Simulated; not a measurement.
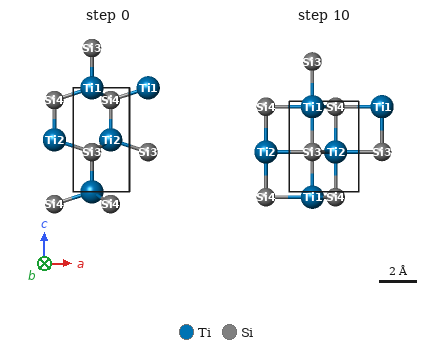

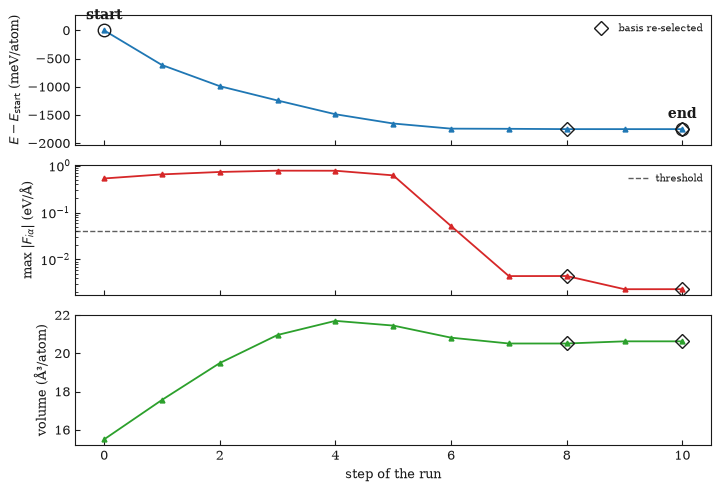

First and last geometry of a relaxation of crystalline TiSi (built on the wurtzite_186 type) (coarse preliminary run), with the history of the run. Style: ball-and-stick. Shown: the cell of the calculation, along the b axis.

Case: wurtzite type (P6_3mc, No. 186).

The calculation used an electronic-structure code, DFT r2SCAN, scalar-relativistic, plane waves, PAW. Set-up: plane-wave cutoff 500 eV; k-point mesh 6 × 6 × 4; occupations gaussian; smearing width 0.1 eV; no spin polarisation; cell and atoms relaxed; force threshold 0.04 eV/Å; at most 70 steps.

Read the history and describe the run.

It converged. The largest moves relative to the cell, 0.29 Å, are those of Ti1, Ti2, Si3 and Si4. Si3 goes along +c. Largest moves by element: Si 0.29 Å, Ti 0.29 Å. The volume changes by +33.1 %, with a = b 3.549 → 4.391 Å (+23.7 %), c 5.683 → 4.941 Å (−13.1 %). Near-neighbour distances that change, for instance: Ti1–Si3 3.512 → 2.470 Å, Ti1–Si4 2.156 → 2.535 Å, Ti1–Si3 (another image) 2.172 → 2.471 Å. New bonds form: Ti1–Si3 (3.51 → 2.47 Å), Ti2–Si4 (3.51 → 2.47 Å). Among the angles between lasting bonds that change: Ti1–Si3–Ti2 108.1° → 90.0°, Si3–Ti1–Si4 108.1° → 90.0°, Ti2–Si3–Ti2 110.8° → 120.0°. The space group (tolerance 0.01 Å) goes from P6_3mc (No. 186) to P6_3/mmc (No. 194). Over 8 accepted moves (10 points after the start) the energy falls by 1751 meV per atom. The largest force component goes from 0.53 to 0.0023 eV/Å. Pressure: 58.38 GPa at the start and −0.06 GPa at the end. At 2 points the geometry stayed and the basis and grid were re-selected for the new cell (energy shift of 5.3 meV per atom at most each time). Cost: 44 s on 1 thread of Intel(R) Xeon(R) 6975P-C (Granite Rapids), with other jobs on the host, peak memory 0.61 GiB.

```
step  E − E(0), meV/atom  largest force component, eV/Å  pressure, GPa  volume, Å³/atom                      note
   0                0.00                         0.5332          58.38           15.498                          
   1             -614.38                         0.6515          34.35           17.560                          
   2             -989.49                         0.7337          18.11           19.487                          
   3            -1243.39                         0.7822           6.91           20.957                          
   4            -1487.18                         0.7796          -0.98           21.694                          
   5            -1651.37                         0.6210          -3.13           21.449                          
   6            -1742.54                         0.0516          -1.43           20.816                          
   7            -1745.53                         0.0044           0.05           20.511                          
   8            -1750.83                         0.0044           0.37           20.511  same geometry, new basis
   9            -1750.99                         0.0023          -0.06           20.624                          
  10            -1751.03                         0.0023          -0.06           20.624  same geometry, new basis
```
